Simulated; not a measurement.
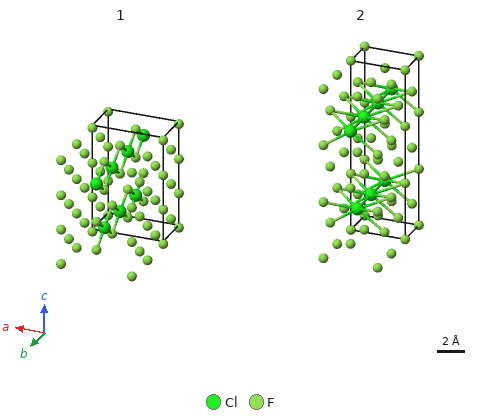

Two geometries of crystalline ClF5 (built on the LiMg5-38 type type), drawn at one scale. One is the start of a relaxation, the other its converged end. A ball-and-stick model of the conventional cell (2 times the calculation's cell), repeated 1 × 3 × 1 with one cell outlined, seen from a free direction. Lengths and directions refer to the drawn axes.

Method: DFT, PBEsol, plane waves, PAW. Settings: plane-wave cutoff 420 eV; k-point mesh 6 × 8 × 8; occupations fermi dirac; smearing width 0.03 eV; no spin polarisation; cell and atoms relaxed; force threshold 0.01 eV/Å; at most 120 steps.

Which one is relaxed?

Answer. Structure 1 is the relaxed one. The energy falls by 4.580 eV per cell of the calculation in 31 accepted moves (39 points after the start). Largest force component: 0.68 eV/Å at the start, under 0.0001 eV/Å at the end. The pressure goes from −10.20 to 0.01 GPa. At 8 points the geometry stayed and the basis and grid were re-selected for the new cell (energy shift of 0.185 eV per cell of the calculation at most each time). The largest move relative to the cell is that of an F atom, 0.49 Å along +c. By element the largest moves are F 0.49 Å, Cl 0.24 Å. Cell: a 4.388 → 5.721 Å (+30.4 %), b 2.698 → 3.080 Å (+14.1 %), c 13.973 → 8.568 Å (−38.7 %). Volume −8.7 %. Among the contacts that change: Cl–F 2.669 → 1.930 Å, Cl–F 2.684 → 3.249 Å, Cl–F 2.674 → 3.205 Å, Cl–Cl 2.698 → 3.080 Å. New bonds form: Cl–F (2.67 → 1.93 Å). The space group (tolerance 0.01 Å) goes from Amm2 (No. 38) to Cmmm (No. 65).

Limits of the set-up: layers or molecules are held without a dispersion correction, so any spacing between them is unreliable.

The PBEsol relaxation behind this (6 atoms in its input) needed 5.1 min of wall time on 2 threads of Arm Neoverse V1, with a peak memory of 0.47 GiB. The command was `dft run input.yaml --threads 2 --pin off --max-ram 2211MiB --backend cpu --events-out ev --progress --plain --runs-dir out`. The host was shared with other jobs. The program was a development build.
